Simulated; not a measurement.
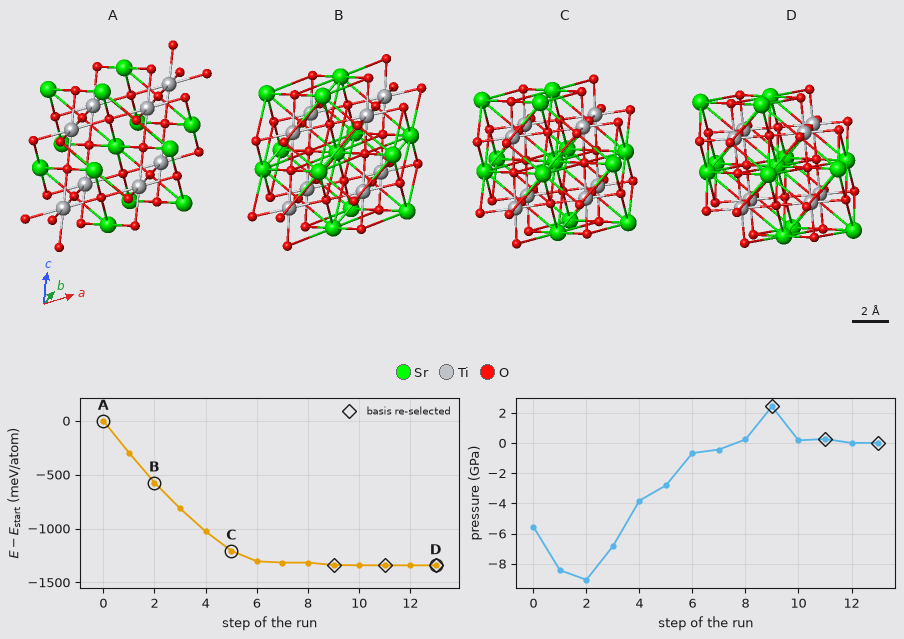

Frames of a relaxation of a crystal of SrTiO$_{3}$ (a generated structure, set up in R-3m) (coarse preliminary run), marked on the history of the run. A ball-and-stick model of the cell of the calculation, seen slightly off an axis.

Theory: DFT PBE, scalar-relativistic, plane waves, PAW. (plane-wave cutoff 420 eV; k-point mesh 6 × 6 × 6; occupations gaussian; smearing width 0.1 eV; collinear spin; cell and atoms relaxed; force threshold 0.04 eV/Å; at most 70 steps)

**What happens along the run?**

No atom moves by more than 0.005 Å relative to the cell. Cell: a = b = c 4.403 → 3.936 Å (−10.6 %), α 68.2° → 90.0°, β 68.2° → 90.0°, γ 68.2° → 90.0°. Volume −13.9 %. Among the contacts that change: Sr–Ti 5.032 → 3.409 Å, O–Sr 3.645 → 2.784 Å, O–Sr 2.470 → 2.783 Å, O–Ti 2.201 → 1.968 Å. New near contacts form, among them: O–Sr (3.64 → 2.78 Å). Bond angles that change, for instance: O–Ti–O 68.2° → 90.0°, O–Ti–O 111.8° → 90.0°. The space group (tolerance 0.01 Å) goes from R-3m (No. 166) to Pm-3m (No. 221). The energy falls by 1341 meV per atom in 10 accepted moves (13 points after the start). All forces vanish by symmetry, so only the cell relaxes. The pressure goes from −5.54 to 0.02 GPa. The SCF was repeated 3 times at an unchanged geometry on a basis and grid sized afresh for the cell, which shifted the energy by 22.6 meV per atom at most. The program noted that the starting moments weren't kept. Energy changes below include the shifts from bases selected anew. From step 0 to 2: volume −3.5 %, energy −573 meV per atom. From step 2 to 5: volume −9.2 %, energy −632 meV per atom. From step 5 to 13: volume −1.8 %, energy −136 meV per atom.

```json
{"step": "0", "E − E(0), meV/atom": "0.00", "pressure, GPa": "-5.54", "volume, Å³/atom": "14.174", "note": ""}
{"step": "1", "E − E(0), meV/atom": "-294.52", "pressure, GPa": "-8.42", "volume, Å³/atom": "13.986", "note": ""}
{"step": "2", "E − E(0), meV/atom": "-572.74", "pressure, GPa": "-9.06", "volume, Å³/atom": "13.675", "note": ""}
{"step": "3", "E − E(0), meV/atom": "-812.72", "pressure, GPa": "-6.83", "volume, Å³/atom": "13.161", "note": ""}
{"step": "4", "E − E(0), meV/atom": "-1026.51", "pressure, GPa": "-3.82", "volume, Å³/atom": "12.680", "note": ""}
{"step": "5", "E − E(0), meV/atom": "-1204.96", "pressure, GPa": "-2.80", "volume, Å³/atom": "12.424", "note": ""}
{"step": "6", "E − E(0), meV/atom": "-1303.73", "pressure, GPa": "-0.66", "volume, Å³/atom": "12.142", "note": ""}
{"step": "7", "E − E(0), meV/atom": "-1315.65", "pressure, GPa": "-0.43", "volume, Å³/atom": "12.073", "note": ""}
{"step": "8", "E − E(0), meV/atom": "-1315.84", "pressure, GPa": "0.24", "volume, Å³/atom": "12.033", "note": ""}
{"step": "9", "E − E(0), meV/atom": "-1338.45", "pressure, GPa": "2.43", "volume, Å³/atom": "12.033", "note": "same geometry, new basis"}
{"step": "10", "E − E(0), meV/atom": "-1340.59", "pressure, GPa": "0.18", "volume, Å³/atom": "12.181", "note": ""}
{"step": "11", "E − E(0), meV/atom": "-1341.21", "pressure, GPa": "0.27", "volume, Å³/atom": "12.181", "note": "same geometry, new basis"}
{"step": "12", "E − E(0), meV/atom": "-1341.18", "pressure, GPa": "0.01", "volume, Å³/atom": "12.199", "note": ""}
{"step": "13", "E − E(0), meV/atom": "-1341.27", "pressure, GPa": "0.02", "volume, Å³/atom": "12.199", "note": "same geometry, new basis"}
```

Timing: the PBE cell relaxation behind this (5 atoms in its input) took 2.1 min (wall time) on one thread of Arm Neoverse V1, with a peak memory of 0.41 GiB. The command was `dft run input.yaml --threads 1 --pin off --max-ram 2560MiB --backend cpu --events-out ev --progress --plain --runs-dir out`. The host was shared, so the time is rough. The program was a development build.
